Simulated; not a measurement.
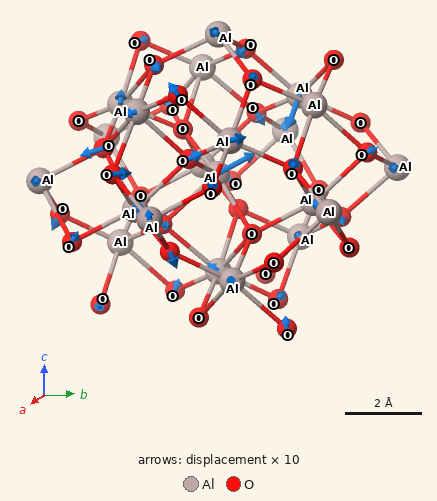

This is a relaxation of a defect cell of composition Al$_{48}$O$_{71}$. The starting structure is drawn; blue arrows show the displacements, magnified 10 times.

The picture is a ball-and-stick view of the atoms within 5.0 Å of the atom that moves most (axes of the cell of the calculation), seen slightly off an axis.

Method: DFT, PBEsol, PAW, plane waves. Settings: plane-wave cutoff 420 eV; k-point mesh 1 × 1 × 1; mesh shifted by (0.25, 0.25, 0.25); collinear spin; atoms relaxed in a fixed cell; force threshold 0.03 eV/Å; at most 80 steps.

Atoms of which element are displaced furthest, and by how much?

Answer. Aluminium: up to 0.12 Å, against 0.07 Å for oxygen.

What did the optimiser do to the structure, and how much energy did it gain?

Answer. After 4 geometry steps the energy has fallen by 1.371 eV per cell of the calculation. Largest force component: 1.7 eV/Å at the start, 0.009 eV/Å at the end. The atom that moves furthest is an Al atom (0.12 Å along [0 3 1]). By element the largest moves are Al 0.12 Å, O 0.07 Å. The cell stays as it was. Some distances before and after: Al–O 1.961 → 2.064 Å, Al–O 1.899 → 1.971 Å, Al–O 1.789 → 1.860 Å, Al–O 2.013 → 1.952 Å. Among the angles between lasting bonds that change: Al–O–Al 134.0° → 129.0°, O–Al–O 164.1° → 159.4°, O–Al–O 91.8° → 87.5°. The program noted that the starting moments weren't kept.

Run time: the PBEsol relaxation behind this (119 atoms in its input) needed 12 s (wall time) on one NVIDIA GB300 GPU, with 8 threads of Arm Neoverse V2. The command was `dft run in.yaml --threads 8 --pin off --max-ram 118750MiB --runs-dir r --events-out ev --progress --plain --backend cuda --devices 0,`. The host was shared with other jobs. The program was a development build.
